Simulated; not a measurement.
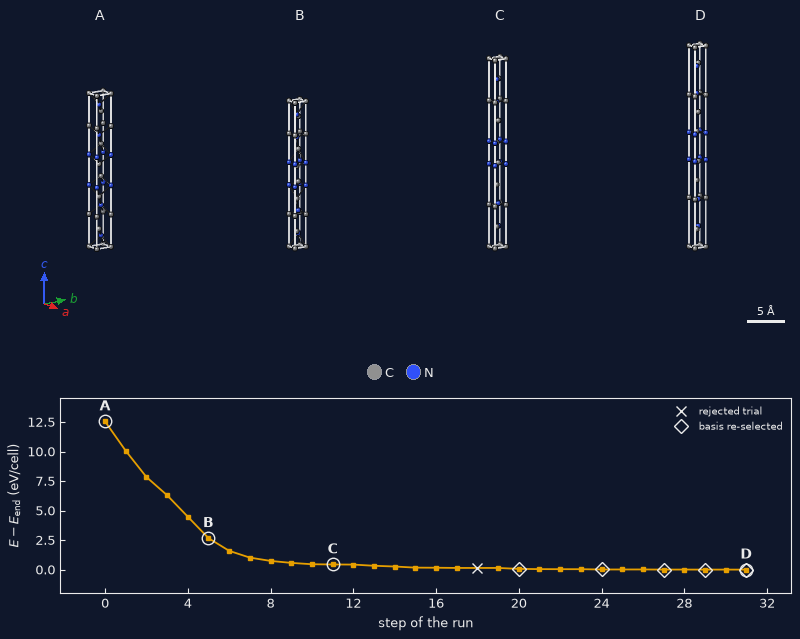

Frames of a relaxation of crystalline C$_{3}$N$_{2}$ (a generated structure, set up in R-3m) (coarse preliminary run), marked on the history of the run. A ball-and-stick model of the conventional cell (3 times the calculation's cell), seen slightly off an axis. Lengths and directions refer to the drawn axes.

Theory: DFT PBE, scalar-relativistic, plane waves, PAW. (plane-wave cutoff 420 eV; k-point mesh 6 × 6 × 6; occupations gaussian; smearing width 0.1 eV; no spin polarisation; cell and atoms relaxed; force threshold 0.04 eV/Å; at most 70 steps)

Describe the path.

The largest moves relative to the cell, 0.90 Å, are those of C atoms. By element the largest moves are C 0.90 Å, N 0.89 Å. Cell: a = b 3.057 → 2.341 Å (−23.4 %), c 21.130 → 27.714 Å (+31.2 %). Volume −23.1 %. Some distances before and after: C–N 2.269 → 3.072 Å, C–N 2.104 → 1.381 Å. The space group stays R-3m (No. 166). The energy falls by 12.545 eV per cell of the calculation in 25 accepted moves (31 points after the start). The largest force component goes from 3.3 to 0.018 eV/Å. Pressure: −40.05 GPa at the start and 0.16 GPa at the end. The line search rejected the trial step at point 18 of the run, counted from 0. The SCF was repeated 5 times at an unchanged geometry on a basis and grid sized afresh for the cell, which shifted the energy by 79.5 meV per cell of the calculation at most. Energy changes below include the shifts from bases selected anew. From step 0 to 5: N atoms move most (0.43 Å), volume −44.0 %, energy −9.881 eV per cell of the calculation. From step 5 to 11: N atoms move most (0.47 Å), volume +30.3 %, energy −2.227 eV per cell of the calculation. From step 11 to 31: C atoms move most (0.57 Å), volume +5.3 %, energy −0.437 eV per cell of the calculation.

Cost: the PBE cell relaxation behind this (5 atoms in its input) needed 59 s on one thread of Arm Neoverse V1, with a peak memory of 0.33 GiB. Command: `dft run input.yaml --threads 1 --pin off --max-ram 2560MiB --backend cpu --events-out ev --progress --plain --runs-dir out`. The host was shared with other jobs. The program was a development build.
